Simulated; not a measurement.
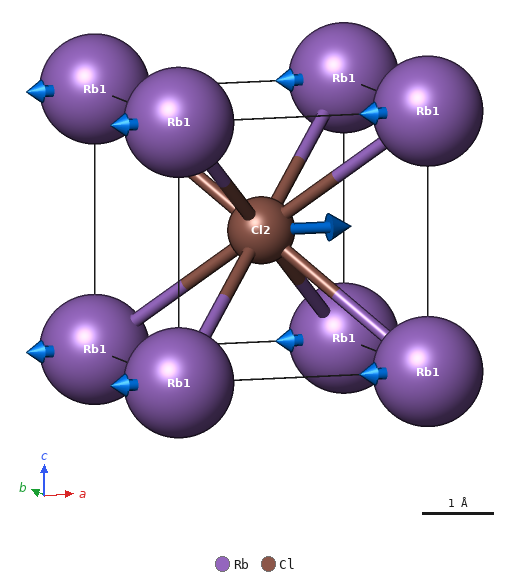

The lowest optical mode of crystalline RbCl (a generated structure) at a fixed volume, space group Pm-3m (No. 221), at the zone centre. Displacements are drawn as blue arrows; their common scale and sign are arbitrary. A ball-and-stick model of the cell of the calculation, seen slightly off an axis.

Level of theory: DFT LDA, scalar-relativistic, plane waves, PAW.

The input:
```yaml
crystal:
  lattice:
    - [3.7395, 0.0, 0.0]
    - [0.0, 3.7395, 0.0]
    - [0.0, 0.0, 3.7395]
  atoms:
    - { symbol: Rb, position: [0.0, 0.0, 0.0] }
    - { symbol: Cl, position: [0.5, 0.5, 0.5] }
basis:
  ecutwfc: 420
kpoints:
  mp_grid: { grid: [6, 6, 6] }
hamiltonian:
  xc: lda
scf:
  occupations: { method: fixed }
output:
  eigenvalues: true
phonons:
  method: dfpt
  dielectric: true
  rigid_motions: translations
  eigenvectors: true
```

Launched with:
```bash
dft run input.yaml --threads 1 --pin off --max-ram 1228MiB --backend cpu --events-out ev --progress --plain --runs-dir out
```

Frequencies are those without the non-analytic (LO–TO) term.

Q: Is the structure stable against all modes at this point?

A: Yes: this softest mode has a real frequency, and so have all others here. That speaks for this wave vector alone: the rest of the zone isn't judged here. This is the T₁u mode (triply degenerate; one member of the set is drawn) at 132 cm⁻¹, the only optical level, infrared-active by symmetry. The Cl sublattice moves against the Rb sublattice, along a; the kinetic energy is shared as Cl 71 %, Rb 29 %. Its infrared intensity is 4.2 (D/Å)²/amu for the set. The value is the transverse one; the longitudinal partner lies at 192 cm⁻¹.

Run time: the LDA phonon run behind this needed 29 s of wall time on one thread of Arm Neoverse N1, with a peak memory of 0.39 GiB. The host was shared, and the program was a development build.
